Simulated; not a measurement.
System: YbZn, space group Pm-3m (No. 221) (cell built by us, not taken from a database).

The given structure:
```xyz
2
Lattice="3.5057 0.0000 0.0000 0.0000 3.5057 0.0000 0.0000 0.0000 3.5057" Properties=species:S:1:pos:R:3 pbc="T T T"
Yb    0.0000    0.0000    0.0000
Zn    1.7528    1.7528    1.7528
```

Computed with an electronic-structure code: plane-wave density functional theory, PAW datasets, Methfessel-Paxton smearing 0.2 eV: resistivity and Hall coefficient from the Boltzmann equation with scattering by harmonic phonons alone, displaced supercell. Level: PBEsol, no spin polarisation.

PAW set soft_2; wave cutoff 420 eV; k mesh 10×10×10; supercell (2, 2, 2); fine mesh 20×20×20.

The resistivity zz equals the resistivity xx.

Predict the resistivity xx and Hall coefficient against temperature. The temperature takes the values 50, 100, 200, 300, 500 K.

The resistivity xx rises from 1.1 μΩ·cm at temperature 50 K to 22.7 μΩ·cm at 500 K. The Hall coefficient falls from 27.90 ×10⁻¹¹ m³/C at temperature 50 K to 26.23 ×10⁻¹¹ m³/C at 500 K. The transport lambda xx is 0.18. The transport lambda zz is 0.18. The plasma energy xx is 3.86 eV.

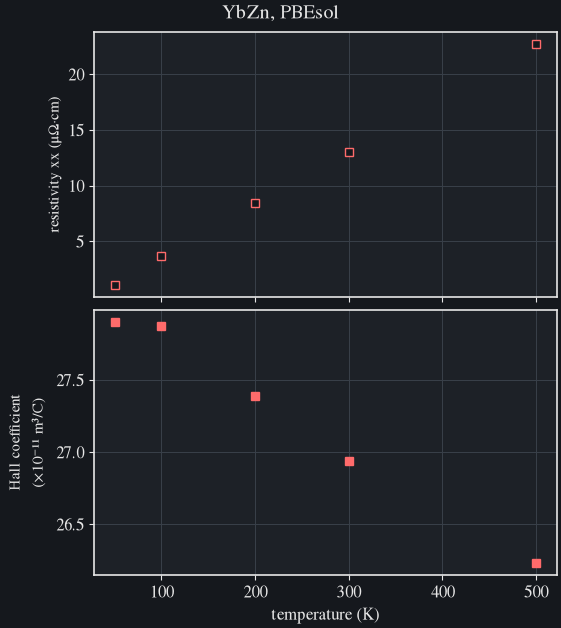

Note: 4f levels without a Hubbard U lie too near the Fermi level; no spin-orbit coupling, which matters for these elements; not converged in the fine mesh; small supercell, couplings not converged in it.

Cost: the PBEsol phonon run behind this took 2.4 min on 8 threads of Intel Xeon 6975P-C (Granite Rapids), with a peak memory of 9.7 GiB. Command: `dft run input.yaml --threads 8 --pin off --max-ram 15360MiB --backend cpu --events-out ev --progress --plain --runs-dir out`. The host was shared with other jobs. The program was a development build.
